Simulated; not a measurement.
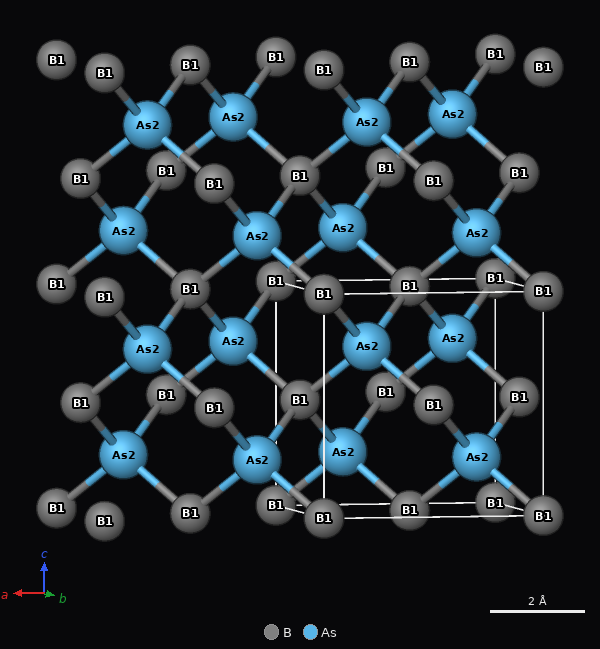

Reference structure: solid BAs (built on the zincblende type) at its r2SCAN-relaxed geometry. A ball-and-stick model of the conventional cell (4 times the calculation's cell), repeated 2 × 1 × 2 with one cell outlined, seen from a free direction. Lengths and directions refer to the drawn axes.

Level of theory: DFT, PBE, plane waves, PAW. Set-up: plane-wave cutoff 420 eV; k-point mesh 10 × 10 × 10; occupations fermi dirac; smearing width 0.02 eV; no spin polarisation.

Now this is done to it. All lengths are scaled by −2.0 % (volume −5.9 %). The atoms were relaxed with r2SCAN under that strain, and this is a single point on that geometry.

Predict the response.

Some distances before and after: As–B 2.071 → 2.030 Å. The space group stays F-43m (No. 216). It costs 33.8 meV per atom. The pressure goes from 2.2 to 11.8 GPa. All forces vanish by symmetry.

The changed structure in the same view:

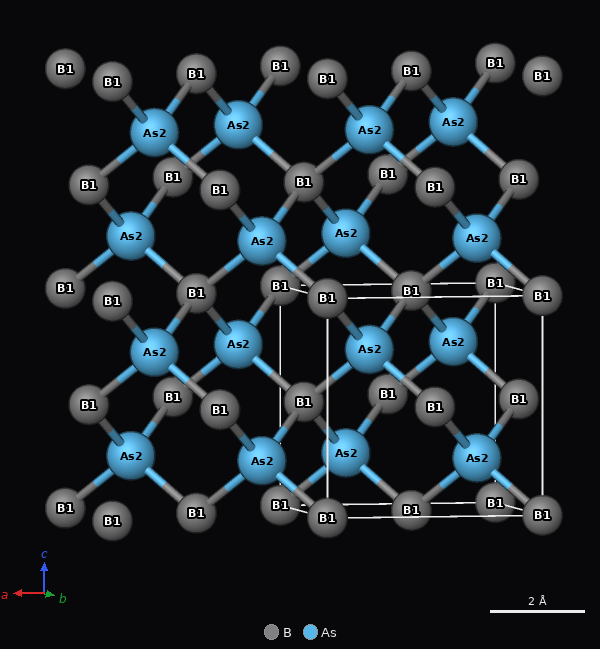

Of two timed runs behind this (PBE single point; inputs of 2 atoms), the shorter needed 0.86 s of wall time and the longer 0.92 s, on 2 threads of AMD EPYC 7R13 (Zen 3). The hosts were shared, and the program was a development build.
